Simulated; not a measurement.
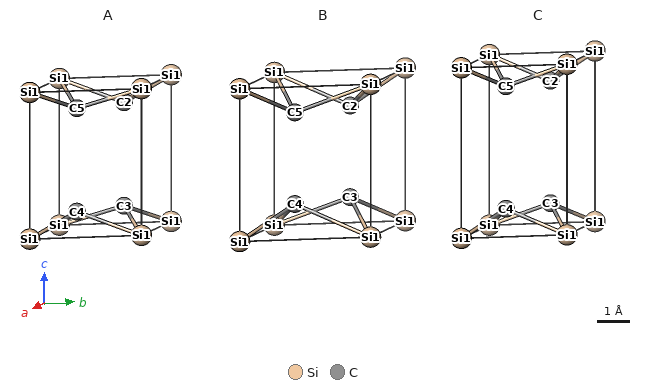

3 geometries from one relaxation of solid SiC$_{4}$ (a generated structure, set up in P6/mmm) (coarse preliminary run), in shuffled order. The picture is a ball-and-stick view of the cell of the calculation, seen slightly off an axis.

Computed with an electronic-structure code, DFT PBE, scalar-relativistic, plane waves, PAW. Settings: plane-wave cutoff 420 eV; k-point mesh 6 × 6 × 4; occupations gaussian; smearing width 0.1 eV; no spin polarisation; cell and atoms relaxed; force threshold 0.04 eV/Å; at most 70 steps.

> Put them in the order of the run, from the start to the converged end.

B, A, C. They are steps 0, 3, 14, at +5.825 eV per cell of the calculation, +0.688 eV per cell of the calculation relative to the last. After 11 accepted moves (14 points after the start) the energy has fallen by 5.825 eV per cell of the calculation. The largest force component goes from 2.9 to 0.00017 eV/Å. Pressure: −27.74 GPa at the start and 0.06 GPa at the end. The SCF was repeated 3 times at an unchanged geometry on a basis and grid sized afresh for the cell, which shifted the energy by 3.2 meV per cell of the calculation at most. The largest moves relative to the cell, 0.32 Å, are those of C2, C3, C4 and C5. C4 goes along −c. Si stays in place. Cell: a = b 4.286 → 3.456 Å (−19.4 %), c 4.864 → 5.431 Å (+11.7 %). Volume −27.4 %. Near-neighbour distances that change, for instance: Si1–C2 2.659 → 2.137 Å, C2–C5 2.474 → 1.995 Å, C2–C3 1.948 → 1.530 Å. The space group stays P6/mmm (No. 191). The run took 32 s on 1 thread of Arm Neoverse V1, on a shared host, peak memory 0.32 GiB.

Limits of the set-up: without a dispersion correction the spacing of layers or molecules that only dispersion holds together is unreliable.
